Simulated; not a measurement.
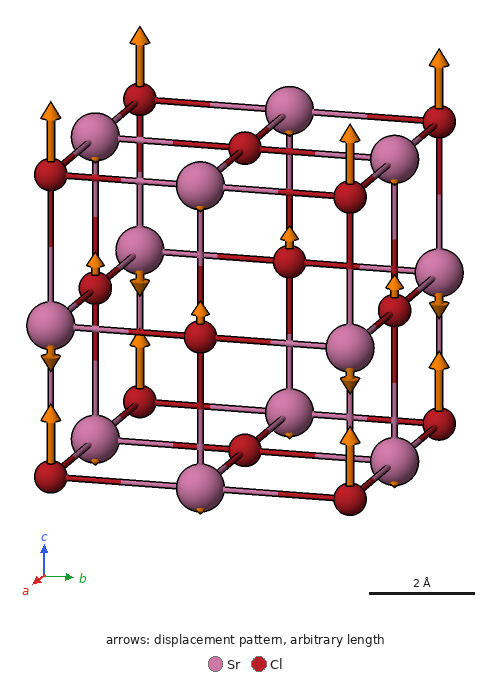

One vibrational mode of crystalline Sr₃Cl₄ (a generated structure) at the zone centre. The orange arrows give the relative displacements of the atoms. Style: ball-and-stick. Shown: the cell of the calculation, slightly off an axis.

These are results of an electronic-structure code, DFT PBE, scalar-relativistic, plane waves, PAW, not measurements.

The input:
```yaml
crystal:
  lattice:
    - [5.9764201968, 0.0, 0.0]
    - [0.0, 5.9764201968, 0.0]
    - [0.0, 0.0, 5.9764201968]
  atoms:
    - { symbol: Sr, position: [0.5, 0.0, 0.0] }
    - { symbol: Sr, position: [0.0, 0.5, 0.0] }
    - { symbol: Sr, position: [0.0, 0.0, 0.5] }
    - { symbol: Cl, position: [0.0, 0.5, 0.5] }
    - { symbol: Cl, position: [0.5, 0.0, 0.5] }
    - { symbol: Cl, position: [0.5, 0.5, 0.0] }
    - { symbol: Cl, position: [0.0, 0.0, 0.0] }
basis:
  ecutwfc: 420
kpoints:
  mp_grid: { grid: [6, 6, 6] }
hamiltonian:
  xc: pbe
scf:
  occupations: { method: fermi_dirac, width: 0.15 }
output:
  eigenvalues: true
phonons:
  method: dfpt
  eigenvectors: true
```

Run as
```bash
dft run input.yaml --threads 1 --pin off --max-ram 2048MiB --backend cpu --events-out ev --progress --plain --runs-dir out
```

The frequencies depend somewhat on the k-mesh and the smearing.

> Give the symmetry, activity and frequency of this mode.

This is the T₁u mode (triply degenerate; one member of the set is drawn) at 192 cm⁻¹, the highest optical level, infrared-active by symmetry. All motion is along c; it stretches short Cl–Sr bonds (2.99 Å); the kinetic energy is shared as Cl 68 %, Sr 32 %. In this calculation the crystal has no gap, so free carriers would screen its infrared response.

Timing: the PBE phonon run behind this took 8.5 min of wall time on one thread of Arm Neoverse V2, with a peak memory of 1.6 GiB. The host was shared, so the time is rough. The program was a development build.
